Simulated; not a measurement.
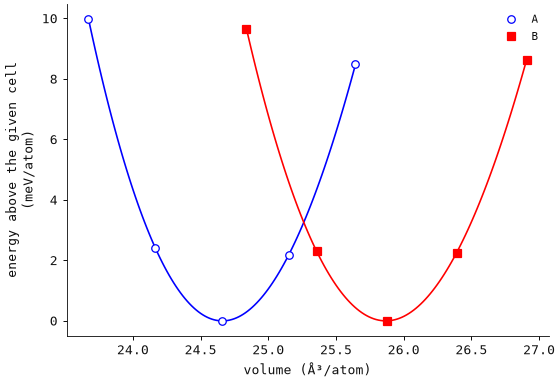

The figure compares two calculations of the energy against volume, each curve from its own zero. The first is for YHg, space group Pm-3m (No. 221) (cell built by us, not taken from a database).

The cell holds 2 atoms.

Method: plane-wave density functional theory, PAW datasets, Gaussian smearing 0.05 eV: equation of state, the given cell scaled in volume with shape and atoms relaxed at each volume (as far as symmetry leaves them free); third-order Birch-Murnaghan fit. Level: PBEsol, no spin polarisation.

- PAW set: soft_2
- wave cutoff: 420 eV
- k mesh: 8×8×8
- symmetry use: detected

In the second, Hg is replaced by Te on all its sites, which gives YTe in the same structure.

> Which of A and B is the second calculation, and what did the change do?

B. The equilibrium volume rises from 24.66 to 25.87 Å³/atom (+4.9 %) and the bulk modulus falls from 74.7 to 70.7 GPa (−5.4 %).

V0 and the bulk modulus come from third-order Birch–Murnaghan fits.

Cost: 10 of the runs behind this (PBEsol single point; inputs of 2 atoms) took 1 to 4.3 s of wall time each (median 1.1 s), on 4 threads (processor not recorded). The program was a development build.
